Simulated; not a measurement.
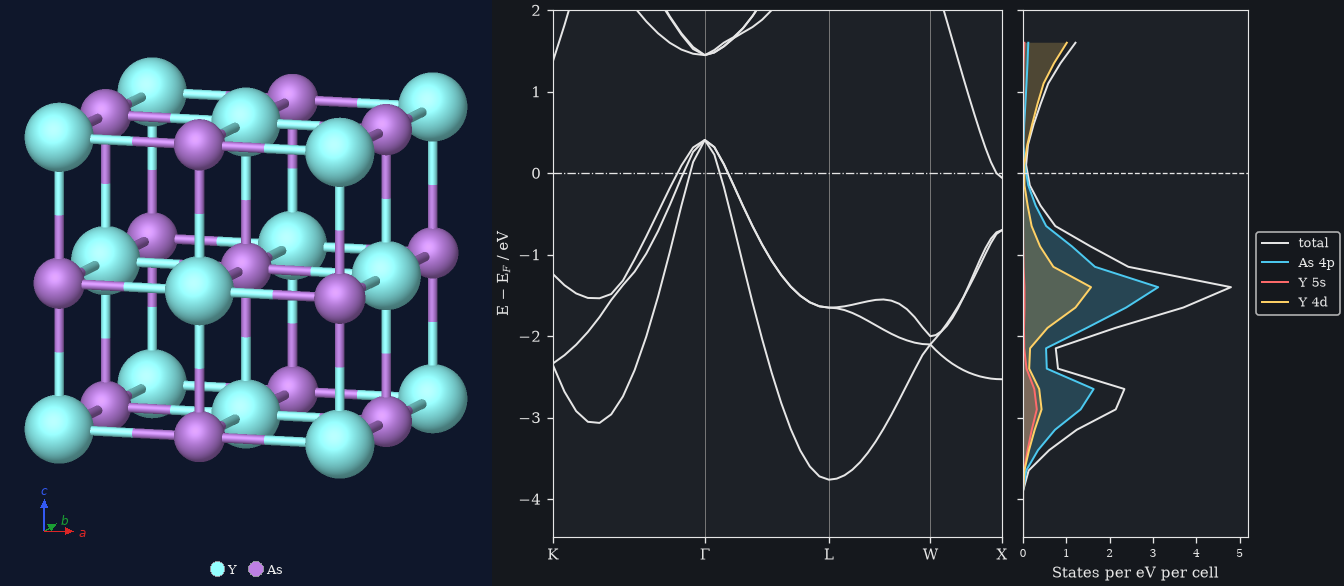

Band structure and density of states, beside the structure. Energies are counted from the Fermi level. The partial curves are projected on Löwdin-orthogonalised atomic shells.

System: YAs, space group Fm-3m, 2 atoms in the cell, a structure borrowed from another compound; a = 4.32 Å, b = 4.32 Å, c = 4.32 Å, α = 60.00°, β = 60.00°, γ = 60.00°.

Method: DFT with PBE, PAW plane waves, no spin polarisation, 7×7×7 k mesh, 420 eV cutoff, cold smearing of 0.013 eV.

Q: Is there a gap at the Fermi level?

A: A metal: bands cross the Fermi level along this path.

Q: What carries the states at the Fermi level?

A: By projected weight, the states within 0.3 eV of the Fermi level are As 4p (75 %) and Y 4d (25 %).

Q: Where is the tallest peak in the window, and which states make it?

A: The tallest peak in the window is at −1.4 eV; by projected weight it is As 4p (65 %) and Y 4d (35 %).

The structure was built from a prototype or by substitution, so it need not be a known phase. The cell is at −8 GPa in this functional.

Timing: the run behind this (2 atoms in its input) took 8.2 s (wall time) on one thread (processor not recorded). The program was a development build.
